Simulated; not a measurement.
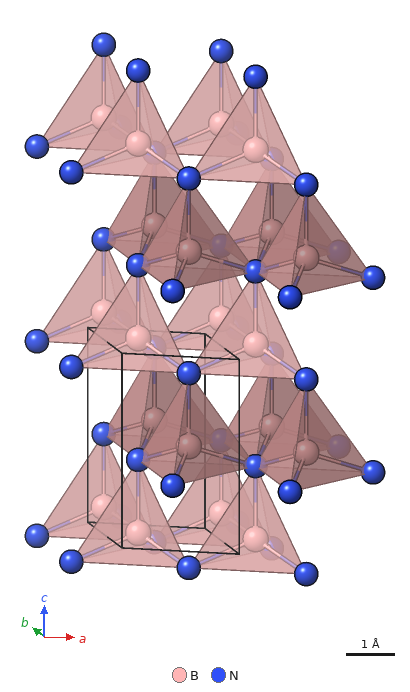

The starting point is crystalline BN (built on the wurtzite type) at its r2SCAN-relaxed geometry. The picture is a polyhedral view of the cell of the calculation, repeated 2 × 2 × 2 with one cell outlined, seen slightly off an axis.

Theory: DFT, HSE06, plane waves, PAW. (plane-wave cutoff 420 eV; k-point mesh 9 × 9 × 4; occupations fixed; no spin polarisation)

Now this is done to it. All lengths are scaled by −3.0 % (volume −8.7 %). The atoms were relaxed with r2SCAN under that strain, and this is a single point on that geometry.

The input:
```yaml
crystal:
  lattice:
    - [2.4676314996, 0.0, 0.0]
    - [-1.2338157498, 2.1370315658, 0.0]
    - [0.0, 0.0, 4.0815808813]
  atoms:
    - { symbol: B, position: [0.3333333333, 0.6666666667, 0.0005226463] }
    - { symbol: B, position: [0.6666666667, 0.3333333333, 0.5005226463] }
    - { symbol: "N", position: [0.3333333333, 0.6666666667, 0.3744773537] }
    - { symbol: "N", position: [0.6666666667, 0.3333333333, 0.8744773537] }
kpoints:
  mp_grid: { grid: [9, 9, 4] }
  band_path:
    path:
      - [0.0, 0.0, 0.0]
      - [0.5, 0.0, 0.0]
      - [0.3333333333, 0.3333333333, 0.0]
      - [0.0, 0.0, 0.5]
      - [0.5, 0.0, 0.5]
      - [0.3333333333, 0.3333333333, 0.5]
      - [0.1, 0.0, 0.0]
    npoints: 1
hamiltonian:
  xc: hse06
scf:
  occupations: { method: fixed }
  n_extra_bands: 5
output:
  forces: true
  stress: true
  eigenvalues: true
  write_density: true
  write_potential: true
  elf: true
  volumetric_format: npy
```

What is the effect?

Energy change: +48.3 meV per atom. Pressure: −4.5 GPa before, 37.4 GPa after. The principal stresses (compression positive) are 37.6 GPa along c and 37.3 GPa across it. The largest forces, 0.014 eV/Å, act on B1, B2, N3 and N4. Near-neighbour distances before and after: B–N 1.576 → 1.526 Å, B–N 1.561 → 1.515 Å. The space group stays P6_3mc (No. 186).

The changed structure in the same view:

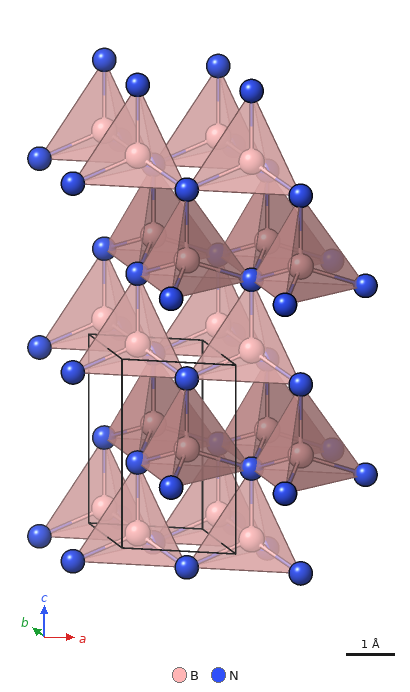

Time and hardware: two timed runs behind this (HSE06 single point; inputs of 4 atoms) took 1.9 min of wall time each, on one NVIDIA H100 GPU, with 2 threads of AMD EPYC 7R13 (Zen 3). The hosts were shared, and the program was a development build.
